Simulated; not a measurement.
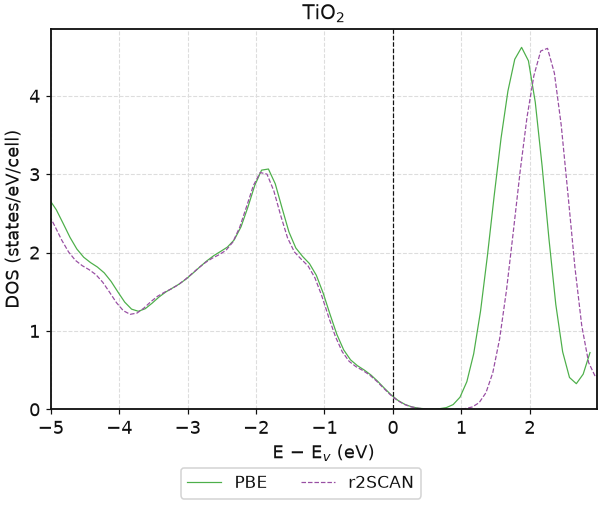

Total densities of states of TiO₂ (fluorite type before straining), space group R-3m (No. 166), 3 atoms in the primitive cell, relaxed with r2SCAN, then under −1 % shear 111 strain (a = 3.390 Å, c = 8.220 Å (hexagonal axes)), by two methods on the same cell. The DOS curves are built from the levels of the k mesh with Gaussians 0.55 eV wide, which also blur the band edges; ripples of that width can come from the mesh. Each is counted from its own valence-band top.

Question: What changes from one method to the other?

Answer: PBE gives a gap of 1.15 eV and r2SCAN gives a gap of 1.52 eV.

Settings. PBE: built-in PAW set, no spin polarisation, no spin-orbit coupling, 10×10×10 k mesh, 420 eV cutoff, Fermi-Dirac smearing of 0.02 eV. r2SCAN: built-in PAW set, no spin polarisation, no spin-orbit coupling, 10×10×10 k mesh, 500 eV cutoff, fixed occupations.

Gaps are the smallest over all k points computed. The cell is at 9 GPa in PBE and 3 GPa in r2SCAN. LDA, GGA and most meta-GGA functionals understate gaps. The cell was built by a generator and needn't be a form met in nature. r2SCAN: the PAW data sets were made with another functional.

Wall-clock times with 3 atoms in the input: PBE single point, 1.2 s; r2SCAN single point, 3 s. They ran on 4 threads of Arm Neoverse V2. Launch command: `dft run input.yaml --threads 4 --pin off --max-ram 4608MiB --backend cpu --events-out ev --progress --plain --runs-dir out`. Each time covers all that its run computed. The hosts were shared, so the times are rough. The program was a development build.
